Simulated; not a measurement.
# CuO (P6_3/mmc): relaxation of cell and atoms with PBEsol

Aim: the relaxation of cell and atoms of CuO with PBEsol.

Everything below comes from runs of the program. Logs are shortened: lines on timing, memory, paths and dates and some standing lists are left out, and cuts for length are marked.

### 1 The structure

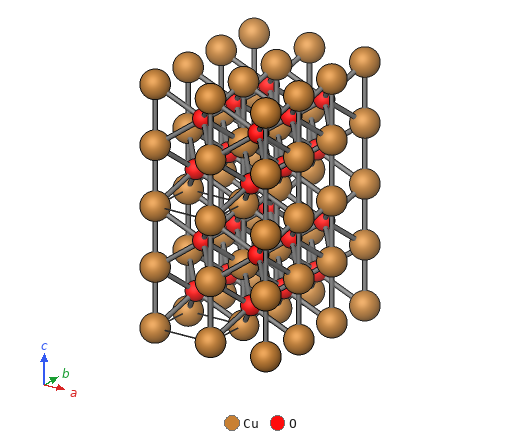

The structure, seen slightly off an axis (copper orange, oxygen red).

Measurements of this composition are mostly on another form, of space group No. 15.

### 2 Relaxation of cell and atoms, PBEsol, target pressure 30 GPa, at which the enthalpy is minimised

input.yaml

```yaml
crystal:
  lattice:
    - [3.1795331, 0.0, 0.0]
    - [-1.58976655, 2.75355644, 0.0]
    - [0.0, 0.0, 4.43149073]
  atoms:
    - { symbol: Cu, position: [0.0, 0.0, 0.0] }
    - { symbol: Cu, position: [0.0, 0.0, 0.5] }
    - { symbol: O, position: [0.3333333333, 0.6666666667, 0.25] }
    - { symbol: O, position: [0.6666666667, 0.3333333333, 0.75] }
hamiltonian:
  xc: pbesol
  pseudopotentials: { kind: paw }
kpoints:
  mp_grid: { grid: [10, 10, 6] }
scf:
  occupations: { method: fermi_dirac, width: 0.05 }
output:
  forces: true
  stress: true
  eigenvalues: true
  write_density: true
  write_potential: true
  elf: true
  volumetric_format: npy
relax:
  f_tol: 0.01
  max_steps: 40
  cell: { stress_tol: 0.05, p_target: 30.0 }
```

Potentials or basis: built-in PAW.

Launch:

```bash
> dft run input.yaml --threads 2 --pin off --max-ram 5632MiB --backend cpu --events-out ev --progress --plain --runs-dir out
```

Log:

```text
Warning: RAYON_NUM_THREADS=2 ignored (pool sized by the plan → 2); use --threads N
Engine: dft, aarch64-unknown-linux-gnu
Pseudopotentials: kind: paw
Pseudopotential: Cu, paw, valence charge 19, recommended cutoff 420 eV (normal), Cu.paw
Pseudopotential: O, paw, valence charge 6, recommended cutoff 420 eV (normal), O.paw
Functional definition: PBEsol
  exchange = pbesol_x
  correlation = pbesol_c
Crystal: 4 atoms, lattice volume = 38.798 Å³
Basis set: ecut = 420 eV, 759 PW (Γ), exchange–correlation on 48×48×60 points (8 copies of the dense FFT grid, shifted against one another)
Bands: 30, of which v1, the nominal top of the filled ones, is band 25 counted from 1 (24 counted from 0)
Symmetry: 24 space group operations
Space group: P63/mmc (ITA 194), of the structure as read, at distance tolerance 3.4e-5 Å
k-points: 56 of 600
Non-local potential: Cu, projectors of the file, l = 0: 3, l = 1: 2, l = 2: 3, l = 3: 1
Non-local potential: O, projectors of the file, l = 0: 2, l = 1: 2, l = 2: 1
PAW form: soft (Blöchl's): semilocal exchange-correlation on the pseudo side does not see the compensation charge
PAW frozen core: Cu, regenerated for the run's functional, and the local potential with it (the file was generated under x = pbe(κ = 0.804, μ = 0.2195149727645171), c = pbe(β = 0.06672455060314922))
PAW frozen core: O, regenerated for the run's functional, and the local potential with it (the file was generated under x = pbe(κ = 0.804, μ = 0.2195149727645171), c = pbe(β = 0.06672455060314922))
PAW one-centre angular grid: Cu, 590 points (default); XC on 64 Gauss nodes
PAW one-centre angular grid: O, 110 points (default); XC on 64 Gauss nodes
Initial density: superposition of atomic densities (neutral atoms: chi_scale 0, normalization atom), corrected by the library's trained network
Initial wavefunctions: pseudopotential atomic-orbital guess
Functional: x = pbesol(κ = 0.804, μ = 0.12345679012345678), c = pbesol(β = 0.046)
SCF iter   1: F=—  HF=-14295.054980 eV  |F-HF|=—  |Δ(HF+E_count)|=         —  Δρ=2.17e-2  dr2=1.60e-1  ethr=1.77e-3  ⟨swp⟩=5.4  Hψ=5779  notcnv=0
preconditioner: auto → LDOS  [metal: Δε(μ)=0.031 eV  Ē_g=11.332 eV  σ=0.050 eV  W_gap=0.15  n_scr=22 (ndim 8)  ℏωp=34.8 eV  f_vac=0.034  D(μ)=2.99/eV (n_scr^D=34)  β→1.0]
SCF iter   2: F=—  HF=-14295.070129 eV  |F-HF|=—  |Δ(HF+E_count)|=   1.51e-2  Δρ=2.88e-2  dr2=1.65e-1  ethr=3.19e-4  ⟨swp⟩=2.0  Hψ=3432  notcnv=0
SCF iter   3: F=—  HF=-14295.020062 eV  |F-HF|=—  |Δ(HF+E_count)|=   5.01e-2  Δρ=1.02e-2  dr2=2.79e-2  ethr=3.19e-4  ⟨swp⟩=2.1  Hψ=2724  notcnv=0
SCF iter   4: F=—  HF=-14295.016280 eV  |F-HF|=—  |Δ(HF+E_count)|=   3.78e-3  Δρ=5.10e-3  dr2=7.31e-3  ethr=5.58e-5  ⟨swp⟩=1.1  Hψ=1686  notcnv=0
SCF iter   5: F=—  HF=-14295.014954 eV  |F-HF|=—  |Δ(HF+E_count)|=   1.33e-3  Δρ=3.53e-4  dr2=2.60e-5  ethr=1.46e-5  ⟨swp⟩=2.0  Hψ=2204  notcnv=0
SCF iter   6: F=—  HF=-14295.014992 eV  |F-HF|=—  |Δ(HF+E_count)|=   3.80e-5  Δρ=3.40e-5  dr2=1.65e-7  ethr=5.20e-8  ⟨swp⟩=2.3  Hψ=2882  notcnv=0
SCF iter   7: F=-14295.014992 eV  HF=-14295.014992 eV  |F-HF|=1.15e-9  |Δ(HF+E_count)|=   1.77e-7  Δρ=4.46e-6  dr2=2.51e-9  ethr=2.00e-10  ⟨swp⟩=8.3  Hψ=11149  notcnv=0
SCF 1 converged in 7 iterations: F = -14295.014992 eV  dr2 = 2.51e-9
relax step   1: F+E_penalty+E_count = -14295.01499231 eV  Δ(F+E_penalty+E_count) = +0.000e0 eV  max|allowed force component| = 7.170e-17 eV/Å  Δτ_max = 0.0000 Å  P = -2.726 GPa  Ω = 38.798 Å³  (7 SCF iters, dr2 threshold 1.00e-7 eV, accepted)
Crystal: 4 atoms, lattice volume = 35.684 Å³
Basis set: ecut = 420 eV, 675 PW (Γ), exchange–correlation on 48×48×60 points (8 copies of the dense FFT grid, shifted against one another)
Initial density: handed on by an earlier stage of this run
Initial wavefunctions: those handed on with the density
iter 1 solved again at ethr=1.68e-4 eV; its pass at ethr=3.10e-3 eV (dr2=8.41e-2 eV) is discarded
SCF iter   1: F=—  HF=-14295.361568 eV  |F-HF|=—  |Δ(HF+E_count)|=         —  Δρ=1.72e-2  dr2=8.42e-2  ethr=1.68e-4  ⟨swp⟩=1.4  Hψ=9196  notcnv=0
preconditioner: auto → LDOS  [metal: Δε(μ)=0.039 eV  Ē_g=12.105 eV  σ=0.050 eV  W_gap=0.19  n_scr=22 (ndim 8)  ℏωp=36.2 eV  f_vac=0.015  D(μ)=3.15/eV (n_scr^D=34)  β→1.0]
SCF iter   2: F=—  HF=-14295.356391 eV  |F-HF|=—  |Δ(HF+E_count)|=   5.18e-3  Δρ=1.39e-2  dr2=4.20e-2  ethr=1.68e-4  ⟨swp⟩=2.1  Hψ=2797  notcnv=0
SCF iter   3: F=—  HF=-14295.348372 eV  |F-HF|=—  |Δ(HF+E_count)|=   8.02e-3  Δρ=5.16e-3  dr2=8.72e-3  ethr=8.39e-5  ⟨swp⟩=2.1  Hψ=2783  notcnv=0
SCF iter   4: F=—  HF=-14295.346752 eV  |F-HF|=—  |Δ(HF+E_count)|=   1.62e-3  Δρ=4.09e-3  dr2=4.91e-3  ethr=1.74e-5  ⟨swp⟩=2.1  Hψ=2463  notcnv=0
SCF iter   5: F=—  HF=-14295.345903 eV  |F-HF|=—  |Δ(HF+E_count)|=   8.49e-4  Δρ=7.71e-4  dr2=1.61e-4  ethr=9.83e-6  ⟨swp⟩=1.8  Hψ=2170  notcnv=0
SCF iter   6: F=—  HF=-14295.345914 eV  |F-HF|=—  |Δ(HF+E_count)|=   1.12e-5  Δρ=1.49e-4  dr2=5.59e-6  ethr=3.21e-7  ⟨swp⟩=1.6  Hψ=2034  notcnv=0
SCF iter   7: F=-14295.345913 eV  HF=-14295.345913 eV  |F-HF|=1.77e-8  |Δ(HF+E_count)|=   9.08e-7  Δρ=7.04e-6  dr2=1.01e-8  ethr=8.00e-10  ⟨swp⟩=7.1  Hψ=12116  notcnv=0
SCF 2 converged in 7 iterations: F = -14295.345913 eV  dr2 = 1.01e-8
relax step   2: F+E_penalty+E_count = -14295.34591336 eV  Δ(F+E_penalty+E_count) = -3.309e-1 eV  max|allowed force component| = 1.434e-16 eV/Å  Δτ_max = 0.0000 Å  P = +12.570 GPa  Ω = 35.684 Å³  energy of the carried Pulay correction = +1.593e-2 eV  (7 SCF iters, dr2 threshold 4.00e-7 eV, accepted)
[... 122 lines left out ...]
SCF iter   1: F=—  HF=-14295.396434 eV  |F-HF|=—  |Δ(HF+E_count)|=         —  Δρ=5.19e-5  dr2=4.40e-7  ethr=6.88e-10  ⟨swp⟩=2.9  Hψ=7679  notcnv=0
SCF iter   2: F=—  HF=-14295.396431 eV  |F-HF|=—  |Δ(HF+E_count)|=   3.19e-6  Δρ=2.53e-5  dr2=1.17e-7  ethr=6.88e-10  ⟨swp⟩=1.7  Hψ=2144  notcnv=0
SCF iter   3: F=—  HF=-14295.396430 eV  |F-HF|=—  |Δ(HF+E_count)|=   2.85e-8  Δρ=8.31e-6  dr2=1.95e-8  ethr=2.35e-10  ⟨swp⟩=2.6  Hψ=2792  notcnv=0
iter 4 did not close the SCF: its close was put off for the readings that it lacked (scf_convergence_deferred on its scf_iter line)
SCF iter   4: F=-14295.396430 eV  HF=-14295.396430 eV  |F-HF|=7.39e-10  |Δ(HF+E_count)|=   6.02e-9  Δρ=3.25e-6  dr2=2.53e-9  ethr=3.90e-11  ⟨swp⟩=2.6  Hψ=2741  notcnv=0
iter 5 did not close the SCF: its close was put off for the readings that it lacked (scf_convergence_deferred on its scf_iter line)
SCF iter   5: F=-14295.396430 eV  HF=-14295.396430 eV  |F-HF|=1.82e-11  |Δ(HF+E_count)|=  3.31e-10  Δρ=5.67e-7  dr2=8.73e-11  ethr=5.07e-12  ⟨swp⟩=2.1  Hψ=2483  notcnv=0
SCF iter   6: F=-14295.396430 eV  HF=-14295.396430 eV  |F-HF|=1.82e-12  |Δ(HF+E_count)|=  3.64e-12  Δρ=1.32e-7  dr2=4.24e-12  ethr=1.00e-12  ⟨swp⟩=4.4  Hψ=7677  notcnv=0
SCF 12 converged in 6 iterations: F = -14295.396430 eV  dr2 = 4.24e-12
relax step  12: F+E_penalty+E_count = -14295.39643049 eV  Δ(F+E_penalty+E_count) = +7.015e-4 eV  max|allowed force component| = 3.701e-17 eV/Å  Δτ_max = 0.0000 Å  P = +29.998 GPa  Ω = 32.830 Å³  energy of the carried Pulay correction = +2.429e-5 eV  (6 SCF iters, accepted)
iter 1 solved again at ethr=7.70e-9 eV; its pass at ethr=3.10e-3 eV (dr2=3.85e-6 eV) is discarded
SCF iter   1: F=—  HF=-14295.396402 eV  |F-HF|=—  |Δ(HF+E_count)|=         —  Δρ=2.81e-6  dr2=4.05e-10  ethr=7.70e-9  ⟨swp⟩=3.2  Hψ=10664  notcnv=0
SCF iter   2: F=—  HF=-14295.396399 eV  |F-HF|=—  |Δ(HF+E_count)|=   3.12e-6  Δρ=1.56e-6  dr2=1.20e-10  ethr=1.00e-12  ⟨swp⟩=3.0  Hψ=4109  notcnv=0
iter 3 did not close the SCF: its close was put off for the readings that it lacked (scf_convergence_deferred on its scf_iter line)
SCF iter   3: F=-14295.396399 eV  HF=-14295.396399 eV  |F-HF|=1.46e-11  |Δ(HF+E_count)|=  1.93e-10  Δρ=4.34e-7  dr2=9.63e-12  ethr=1.00e-12  ⟨swp⟩=1.0  Hψ=1680  notcnv=0
iter 4 did not close the SCF: its close was put off for the readings that it lacked (scf_convergence_deferred on its scf_iter line)
SCF iter   4: F=-14295.396399 eV  HF=-14295.396399 eV  |F-HF|=3.64e-12  |Δ(HF+E_count)|=  1.82e-11  Δρ=1.07e-7  dr2=2.48e-12  ethr=1.00e-12  ⟨swp⟩=1.0  Hψ=1680  notcnv=0
iter 5 did not close the SCF: its close was put off for the readings that it lacked (scf_convergence_deferred on its scf_iter line)
SCF iter   5: F=-14295.396399 eV  HF=-14295.396399 eV  |F-HF|=0.00e0  |Δ(HF+E_count)|=  3.64e-12  Δρ=2.86e-8  dr2=1.16e-13  ethr=1.00e-12  ⟨swp⟩=1.0  Hψ=1680  notcnv=0
iter 6 did not close the SCF: its close was put off for the readings that it lacked (scf_convergence_deferred on its scf_iter line)
SCF iter   6: F=-14295.396399 eV  HF=-14295.396399 eV  |F-HF|=5.46e-12  |Δ(HF+E_count)|=  1.82e-12  Δρ=8.86e-9  dr2=1.53e-14  ethr=1.00e-12  ⟨swp⟩=1.0  Hψ=1680  notcnv=0
SCF iter   7: F=-14295.396399 eV  HF=-14295.396399 eV  |F-HF|=0.00e0  |Δ(HF+E_count)|=    0.00e0  Δρ=2.75e-9  dr2=1.42e-15  ethr=1.00e-12  ⟨swp⟩=2.7  Hψ=5104  notcnv=0
SCF 13 converged in 7 iterations: F = -14295.396399 eV  dr2 = 1.42e-15
relax step  13: F+E_penalty+E_count = -14295.39639911 eV  Δ(F+E_penalty+E_count) = +3.138e-5 eV  max|allowed force component| = 3.701e-17 eV/Å  Δτ_max = 0.0000 Å  P = +29.998 GPa  Ω = 32.830 Å³  stress off target by 3.13e-3 GPa  SCF on the basis re-selected at this cell (its energy is not comparable with the rows above)  (7 SCF iters)
basis re-selected at this cell: Δ(F+E_penalty+E_count) = +3.138e-5 eV, ΔP = -0.000 GPa vs the last step (what re-selecting the basis moved, of the pressure what is left beyond the Pulay correction that the steps carried, after the strain that the cell walked since its last selection, with what the two solves' SCF thresholds leave and, on support functions, any second-order correction that the steps lacked; it is no measure of the basis error at this ecutwfc). This SCF's stress stands 3.13e-3 GPa from its target on what of the cell is left free (relax.cell.stress_tol is 5.00e-2 GPa) and its largest allowed force component is 3.70e-17 eV/Å (relax.f_tol is 1.00e-2 eV/Å): within both
SCF converged after 7 iterations
Free energy (F): -14295.396399 eV
Harris-Foulkes:  -14295.396399 eV  (|F-HF|=0.00e0)
Internal energy: -14295.367381 eV  (E = F + TS)
E sigma→0 (E₀):  -14295.381890 eV
Entropy (-TS):   -0.029018 eV (-7.254 meV/atom)
Fermi energy:    16.318544 eV
--- Per-component energies (eV) ---
  E_band       = -663.982692
  E_kinetic    = 950.314881
  E_local      = -8731.939088  (includes V_loc(G=0)·N_el)
  E_nonlocal   = 891.333164
  E_hartree    = 3809.544152
  E_xc         = -324.009551
  E_vxc        = -418.281985  (∫ρ·V_xc dr)
  E_paw        = -3560.259095  (= ΣΔE_a)
  E_vpaw       = -974.503609  (= ΣTr[D̂ρ^β])
  E_aug_tail   = 0.005643  (compensation charges beyond the density's cutoff)
  E_ewald      = -7330.840468
  E_core_change = 0.482980  (= ΣΔE_core)
  E_smearing   = -0.029018  (= −TS)
  E_closure    = 0.000000  (closes the sum)
  Σ components = -14295.396399   (vs F -14295.396399, Δ=0.00e0)
--- Forces (eV/Å), atoms counted from 1 ---
  atom   1  Cu    -0.00000000     0.00000000    -0.00000000
  atom   2  Cu    -0.00000000    -0.00000000     0.00000000
  atom   3  O     -0.00000000    -0.00000000     0.00000000
  atom   4  O      0.00000000     0.00000000    -0.00000000
  max |Σ_I F_I| component: 9.25e-18 eV/Å
--- Stress (GPa, compression-positive) ---
       29.996866       0.000000      -0.000000
        0.000000      29.996866      -0.000000
       -0.000000      -0.000000      30.001393
  P = ⅓ Tr σ = 29.9984 GPa (299.984 kbar)
--- Band table (eV; the first three rows and the last of 56) ---
  k-point 0: bands = ["-96.0800", "-96.0719", "-53.6903", "-53.6038", "-53.6038", "-53.5980", "-53.5957", "-53.5957", "-4.7625", "-3.2291", "6.9601", "10.4901", "10.4901", "12.0360", "12.7461", "13.2556", "13.2556", "13.2663", "13.2663", "13.4925", "13.4925", "14.1171", "14.1171", "14.9416", "16.8942", "16.8942", "18.2104", "22.6995", "26.0960", "32.3073"]
  k-point 1: bands = ["-96.0794", "-96.0725", "-53.6841", "-53.6042", "-53.6033", "-53.6033", "-53.5963", "-53.5963", "-4.6771", "-3.3557", "7.2438", "10.5853", "10.5853", "11.5374", "12.6283", "12.6283", "12.8755", "13.2950", "13.2950", "13.7693", "13.7693", "14.4618", "14.4618", "14.7594", "16.7747", "16.7747", "18.7043", "22.5734", "26.2541", "32.0748"]
  k-point 2: bands = ["-96.0779", "-96.0740", "-53.6672", "-53.6211", "-53.6018", "-53.6018", "-53.5978", "-53.5978", "-4.4342", "-3.6785", "8.0281", "10.4165", "10.8663", "10.8663", "11.9199", "11.9199", "13.2243", "13.4038", "13.4038", "13.7033", "13.7033", "14.2980", "15.1905", "15.1905", "16.4264", "16.4264", "19.8208", "22.0410", "26.8998", "29.9163"]
  k-point 55: bands = ["-96.0728", "-96.0728", "-53.6393", "-53.6393", "-53.6260", "-53.6260", "-53.6197", "-53.6197", "-2.7273", "-2.7273", "8.6543", "8.6543", "9.6423", "9.6423", "10.0905", "10.0905", "13.4220", "13.4220", "14.1103", "14.1103", "14.2502", "14.2502", "14.6210", "14.6210", "16.8326", "16.8326", "24.4478", "24.4478", "26.0814", "26.0814"]
--- Relaxed structure (10 steps of the walk, 10 accepted, 3 SCFs on fresh bases) ---
  F+E_penalty+E_count = -14295.39639911 eV   max|allowed force component| = 3.701e-17 eV/Å   (the final SCF, on the basis selected at the relaxed cell)
  cell:  # Å, volume = 32.8299 Å³
    - [2.773509113690334, -1.9053171275373805e-32, 1.9897299116687832e-33]
    - [-1.386754556845167, 2.4019293500834915, -4.8328047675876526e-33]
    - [2.773196370749512e-33, -6.176664643942095e-33, 4.928104152758277]
  atoms:
    - { symbol: Cu, position: [-3.6834851900324276e-34, -5.969775223321604e-34, 2.908657193155553e-35] }
    - { symbol: Cu, position: [-3.280424734233395e-34, -5.722059149981639e-34, 0.49999999999999994] }
    - { symbol: O, position: [0.33333333333333326, 0.6666666666666665, 0.24999999999999997] }
    - { symbol: O, position: [0.6666666666666666, 0.33333333333333326, 0.7499999999999999] }
```

Wall time 30 s (2 threads of Arm Neoverse V1, shared host); peak memory 0.36 GiB.

Results:

```
Free energy                                            : -14295.3964 eV
Relaxed volume                                         : 8.21 Å³/atom
Relaxed cell                                           : a = 2.774 Å, b = 2.774 Å, c = 4.928 Å, α = 90.00°, β = 90.00°, γ = 120.00°
Space group after relaxing                             : P6_3/mmc (No. 194)
Energy change on relaxing (the enthalpy is what falls) : -95.4 meV/atom
Ionic steps                                            : 13
Pressure after relaxing                                : 30.0 GPa
Band gap on the k mesh                                 : none (metal or under the smearing width)
```

Step by step:
| step | energy change (eV) | largest force (eV/Å) | volume (Å³) |
| --- | --- | --- | --- |
| 1 | 0.0000 | 0.0000 | 38.80 |
| 2 | -0.3309 | 0.0000 | 35.68 |
| 3 | -0.3019 | 0.0000 | 33.04 |
| 4 | -0.4113 | 0.0000 | 33.06 |
| 5 | -0.3679 | 0.0000 | 32.79 |
| 6 | -0.3812 | 0.0000 | 32.86 |
| 7 | -0.3799 | 0.0000 | 32.86 |
| 8 | -0.3843 | 0.0000 | 32.86 |
| 9 | -0.3801 | 0.0000 | 32.82 |
| 10 | -0.3823 | 0.0000 | 32.83 |
| 11 | -0.3821 | 0.0000 | 32.83 |
| 12 | -0.3814 | 0.0000 | 32.83 |
| 13 | -0.3814 | 0.0000 | 32.83 |

Final structure:
```cif
data_structure
_symmetry_space_group_name_H-M 'P 1'
_symmetry_Int_Tables_number 1
_cell_length_a 2.7735
_cell_length_b 2.7735
_cell_length_c 4.9281
_cell_angle_alpha 90.000
_cell_angle_beta 90.000
_cell_angle_gamma 120.000
_cell_volume 32.83
loop_
_atom_site_label
_atom_site_type_symbol
_atom_site_fract_x
_atom_site_fract_y
_atom_site_fract_z
_atom_site_occupancy
Cu1 Cu 0.00000 0.00000 0.00000 1
Cu2 Cu 0.00000 0.00000 0.50000 1
O1 O 0.33333 0.66667 0.25000 1
O2 O 0.66667 0.33333 0.75000 1
```

Levels at points of the mesh, in eV from the Fermi level:
```tsv
k point	band 21	band 22	band 23	band 24	band 25	band 26	band 27	band 28	band 29	band 30
(0.00, 0.00, 0.00)	-2.83	-2.20	-2.20	-1.38	0.58	0.58	1.89	6.38	9.78	15.99
(0.00, 0.00, -0.50)	-2.59	-2.59	-0.44	-0.44	-0.44	-0.44	4.73	4.73	11.83	11.83
(0.00, -0.50, 0.00)	-2.07	-2.05	-1.69	-1.42	0.45	0.64	6.48	8.37	9.09	10.13
(0.00, -0.50, -0.50)	-1.90	-1.90	-0.67	-0.67	-0.43	-0.43	6.17	6.17	10.90	10.90
```

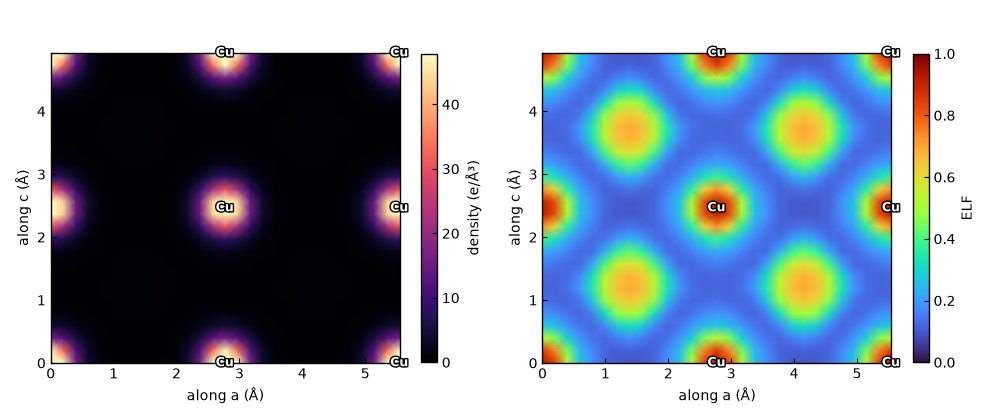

Density (left) and ELF (right) in the ac plane at y = 1.000 (fractional), which holds Cu. Only atoms in the plane are labelled; the density scale stops at 47.88 e/Å³. Both are smooth pseudo-fields of the valence electrons: close to the nuclei they are not physical.

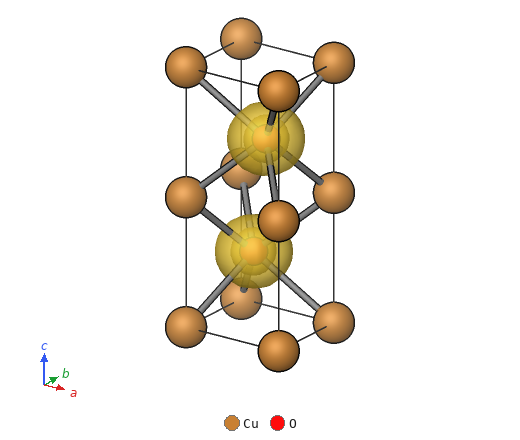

Surface of ELF = 0.76, just under the lower of the main maxima, in one cell; it is cut at the cell's faces.

The highest ELF values outside the cores: 0.82 in the shell around O, 0.6 Å from O.

Caveat: the volume moved by over 15 % within the run, which can make the end points rough; the plane-wave basis is chosen anew once the cell has moved, so the energies of steps on either side of that aren't comparable; the pressure holds a Pulay correction of +1.0 GPa for the finite cutoff; the run has no spin polarisation, which matters if the crystal is magnetic; semilocal functionals often make such compounds metallic where correlation or magnetic order opens a gap, which also shifts bond lengths. With open d or f shells a metallic result of PBEsol can be an artefact of self-interaction; +U or a hybrid may open a gap.
